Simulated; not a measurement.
System: NiAs-type MgS, space group P6_3/mmc, 4 atoms in the cell, relaxed with r2SCAN.

```cif
data_structure
_symmetry_space_group_name_H-M 'P6_3/mmc'
_symmetry_Int_Tables_number 194
_cell_length_a 3.6454
_cell_length_b 3.6454
_cell_length_c 6.1474
_cell_angle_alpha 90.000
_cell_angle_beta 90.000
_cell_angle_gamma 120.000
_cell_volume 70.75
loop_
_atom_site_label
_atom_site_type_symbol
_atom_site_symmetry_multiplicity
_atom_site_Wyckoff_symbol
_atom_site_fract_x
_atom_site_fract_y
_atom_site_fract_z
_atom_site_occupancy
Mg1 Mg 2 a 0.00000 0.00000 0.00000 1
S1 S 2 c 0.33333 0.66667 0.25000 1
```

Level of theory: PBE, built-in PAW set, no spin polarisation, no spin-orbit coupling, 12×12×4 k mesh, 420 eV cutoff.

What will the density of states look like?

There is a gap; over the k points computed it is 3.42 eV (indirect; the smallest direct gap on the k mesh is 3.54 eV). Within the window shown, the tallest peak of the filled states lies 1.0 eV under the valence-band top, at about 4.3 states per eV and cell.

LDA, GGA and most meta-GGA functionals understate gaps. The usual form of MgS is rocksalt.

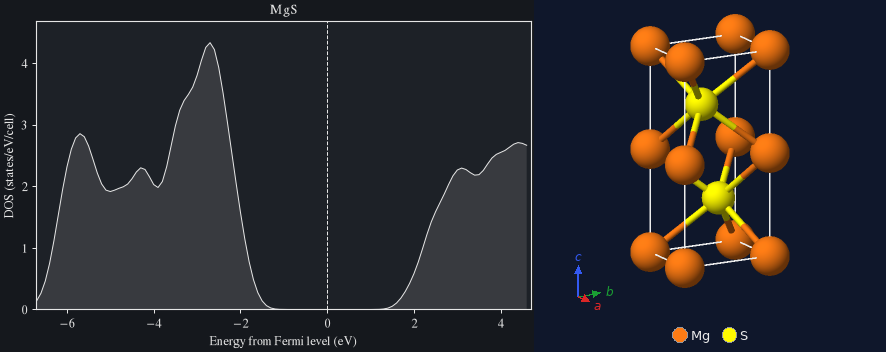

Density of states, beside the structure. Energies are counted from the Fermi level. The DOS curve is built from the levels of the k mesh with Gaussians 0.55 eV wide, which also blur the band edges; ripples of that width can come from the mesh.

The PBE band structure behind this (4 atoms in its input) needed 1.8 s of wall time on 2 threads of Intel Xeon 6975P-C (Granite Rapids). The command was `dft run input.yaml --threads 2 --pin off --max-ram 2211MiB --backend cpu --events-out ev --progress --plain --runs-dir out`. The host was shared with other jobs. The program was a development build.
